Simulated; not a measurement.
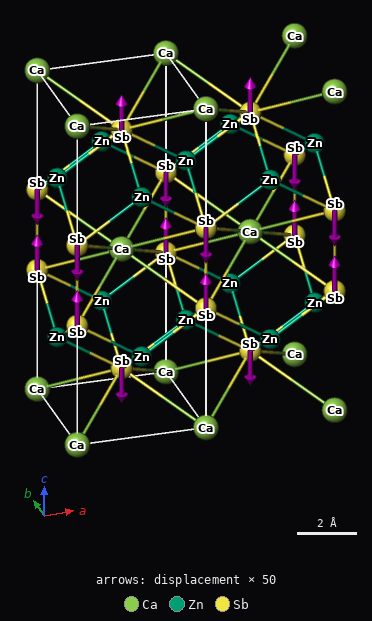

A relaxation of solid CaZn₂Sb₂ (built on the ThCr2Si2 type). The starting structure is drawn; purple arrows show the displacements (the part carried along by the change of the cell is left out), 50 times their true length.

The picture is a ball-and-stick view of the conventional cell (2 times the calculation's cell), repeated 2 × 1 × 1 with one cell outlined, seen from a free direction. Lengths and directions refer to the drawn axes.

Case: ThCr2Si2 type (I4/mmm, No. 139).

Method: DFT PBE, scalar-relativistic, plane waves, PAW.

Input
```yaml
crystal:
  lattice:
    - [-2.2917302362, 2.2917302362, 6.0129555701]
    - [2.2917302362, -2.2917302362, 6.0129555701]
    - [2.2917302362, 2.2917302362, -6.0129555701]
  atoms:
    - { symbol: Ca, position: [0.0, 0.0, 0.0] }
    - { symbol: Zn, position: [0.25, 0.75, 0.5] }
    - { symbol: Zn, position: [0.75, 0.25, 0.5] }
    - { symbol: Sb, position: [0.626, 0.626, 0.0] }
    - { symbol: Sb, position: [0.374, 0.374, 0.0] }
basis:
  ecutwfc: 420
kpoints:
  mp_grid: { grid: [12, 12, 12] }
hamiltonian:
  xc: pbe
scf:
  occupations: { method: gaussian, width: 0.1 }
output:
  forces: true
  stress: true
  eigenvalues: true
relax:
  adjacent_minimum: "off"
  f_tol: 0.01
  max_steps: 80
  cell: { stress_tol: 0.05 }
```

Launched with:
```bash
dft run input.yaml --threads 1 --pin off --max-ram 2560MiB --backend cpu --events-out ev --progress --plain --runs-dir out
```

### Which element moves most?

Antimony: up to 0.027 Å, against 0.000 Å for calcium.

### What happened in the run?

Over 10 accepted moves (12 points after the start) the energy falls by 0.533 eV per cell of the calculation. Largest force component: 0.13 eV/Å at the start, 0.00077 eV/Å at the end. The pressure goes from 1.46 to 0.00 GPa. The SCF was repeated twice at an unchanged geometry on a basis and grid sized afresh for the cell, which shifted the energy by 21.8 meV per cell of the calculation at most. The largest moves relative to the cell, 0.027 Å, are those of Sb4 and Sb5. Sb5 goes along +c. Ca and Zn stay in place. Cell: a = b 4.583 → 4.196 Å (−8.5 %), c 12.026 → 14.398 Å (+19.7 %). Volume +0.3 %. Some distances before and after: Sb4–Sb5 3.031 → 3.574 Å, Zn2–Zn3 3.241 → 2.967 Å, Ca1–Sb4 3.578 → 3.464 Å, Zn2–Sb4 2.734 → 2.772 Å. Among the angles between lasting bonds that change: Sb4–Zn2–Sb4 113.9° → 98.4°, Sb4–Zn2–Sb5 107.3° → 115.3°. The space group stays I4/mmm (No. 139). The run took 13 min on 1 thread of Arm Neoverse V1 (shared host), peak memory 0.82 GiB.
